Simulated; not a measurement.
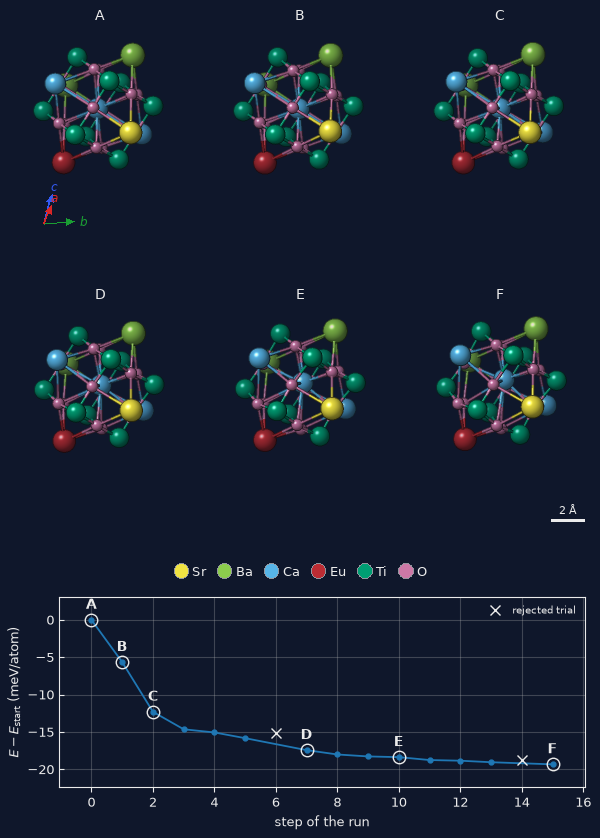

Frames of a relaxation of crystalline Ba₂SrCa₂EuTi₆O₁₈ (a generated structure, set up in P1), marked on the history of the run. The picture is a ball-and-stick view of the atoms within 4.2 Å of the atom that moves most (axes of the cell of the calculation (origin shifted)), seen from a free direction.

These are results of DFT PBE+U, scalar-relativistic, plane waves, PAW, not measurements.

Input
```yaml
crystal:
  lattice:
    - [3.9568547088, -3.9568547088, -3.9568547088]
    - [3.9568547088, -3.9568547088, 3.9568547088]
    - [-3.9568547088, -7.9137094176, 0.0]
  atoms:
    - { symbol: Sr, position: [0.8329165949, 0.8383483807, 0.6655631051] }
    - { symbol: Ba, position: [0.669504228, 0.6708891432, 0.3313179767] }
    - { symbol: Ca, position: [0.5042370601, 0.4960495524, 0.9997976738] }
    - { symbol: Eu, position: [0.3332560946, 0.333067081, 0.6691968482], spin: 7.0 }
    - { symbol: Ba, position: [0.1717149563, 0.1684505813, 0.3311960148] }
    - { symbol: Ca, position: [0.0028745939, 0.0052339907, -0.001147572] }
    - { symbol: Ti, position: [0.1636859655, 0.6688828501, 0.334638571] }
    - { symbol: Ti, position: [0.0036192738, 0.4963124127, 0.0009132124] }
    - { symbol: Ti, position: [0.8377651097, 0.3307623582, 0.6671959486] }
    - { symbol: Ti, position: [0.6698382269, 0.1638233339, 0.3351038562] }
    - { symbol: Ti, position: [0.5058245227, 0.0016762325, 1.0012554992] }
    - { symbol: Ti, position: [0.3356705705, 0.8348916394, 0.6719683347] }
    - { symbol: O, position: [0.3309784402, 0.8357121235, 0.1692429397] }
    - { symbol: O, position: [0.171251812, 0.6580767171, 0.8360989283] }
    - { symbol: O, position: [0.0058673259, 0.5016608472, 0.4960012327] }
    - { symbol: O, position: [0.8334633528, 0.3405291656, 0.1668373552] }
    - { symbol: O, position: [0.6674615312, 0.1673653078, 0.8314721464] }
    - { symbol: O, position: [0.4946830463, 0.0035804993, 0.5005260771] }
    - { symbol: O, position: [0.9149258467, 0.9169781832, 0.3379736176] }
    - { symbol: O, position: [0.7519184405, 0.7527431788, -0.0033161003] }
    - { symbol: O, position: [0.5806650184, 0.5793964005, 0.6678142031] }
    - { symbol: O, position: [0.4183766512, 0.4151949591, 0.3347134434] }
    - { symbol: O, position: [0.2516187558, 0.2485791253, 0.9990611976] }
    - { symbol: O, position: [0.0848131855, 0.0853224406, 0.6666020815] }
    - { symbol: O, position: [0.08062993, 0.5786231874, 0.1725863886] }
    - { symbol: O, position: [0.9166755332, 0.4212535817, 0.8373080426] }
    - { symbol: O, position: [0.7482680021, 0.2463921724, 0.501049121] }
    - { symbol: O, position: [0.581153987, 0.0817476292, 0.16736291] }
    - { symbol: O, position: [0.4156314941, 0.916190289, 0.833271576] }
    - { symbol: O, position: [0.2455600848, 0.7597511195, 0.4980361791] }
basis:
  ecutwfc: 420
kpoints:
  mp_grid: { grid: [4, 4, 2] }
hamiltonian:
  xc: pbe
  hubbard:
    sites:
      - { species: Eu, l: f, u_eff: 7.0 }
      - { species: Ti, l: d, u_eff: 4.0 }
scf:
  occupations: { method: gaussian, width: 0.02 }
  lower_state_search: "off"
output:
  forces: true
  stress: true
  eigenvalues: true
  populations: true
  hubbard: { sites: [{ species: Eu, l: f }] }
magnetization:
  spin_polarized: true
relax:
  adjacent_minimum: "off"
  f_tol: 0.03
  max_steps: 45
  cell: { stress_tol: 0.2 }
```

Command:
```bash
dft run input.yaml --threads 8 --pin off --max-ram 14336MiB --backend cpu --events-out ev --progress --plain --runs-dir out
```

Question: What happens along the run?

Answer: The run was cut off at its time limit before the relaxation converged, so the last structure is only a point on the way. The atom that moves furthest relative to the cell is Ca3 (0.43 Å along [1 2 2]). Largest moves by element: Ca 0.43 Å, O 0.28 Å, Ti 0.14 Å, Sr 0.10 Å, Ba 0.08 Å, Eu 0.05 Å. Cell: a = b 6.853 → 6.900 Å (+0.7 %), c 8.848 → 9.025 Å (+2.0 %), α 75.0° → 73.5°, β 75.0° → 73.5°, γ 70.5° → 69.5°. Volume +1.6 %. Some distances before and after: Ca3–O23 2.801 → 3.392 Å, Ca3–O14 2.780 → 3.359 Å, Ca6–O17 2.814 → 3.317 Å, Ca6–O14 2.854 → 3.301 Å. Bond angles that change, for instance: Ti9–O17–Ti11 177.6° → 157.0°, Ti8–O14–Ti12 177.4° → 157.2°, Ti8–O23–Ti11 178.2° → 160.2°. Over 13 accepted moves (15 points after the start) the energy falls by 19.3 meV per atom. The largest force component goes from 1.2 to 0.035 eV/Å. Pressure: 0.71 GPa at the start and 0.01 GPa at the end. The line search rejected the trial steps at points 6, 14 of the run, counted from 0. Cost: 21 min on 8 threads of Arm Neoverse V1, with other jobs on the host, peak memory 3.9 GiB. From step 0 to 1: Ba2 moves most (0.20 Å), volume +0.4 %, energy −5.7 meV per atom. From step 1 to 2: Ba2 moves most (0.20 Å), volume −0.3 %, energy −6.6 meV per atom. From step 2 to 7: Ca3 moves most (0.16 Å), volume +0.5 %, energy −5.1 meV per atom. From step 7 to 10: O26 moves most (0.13 Å), volume +0.8 %, energy −0.9 meV per atom. From step 10 to 15: Ca3 moves most (0.13 Å), volume +0.3 %, energy −1.0 meV per atom.
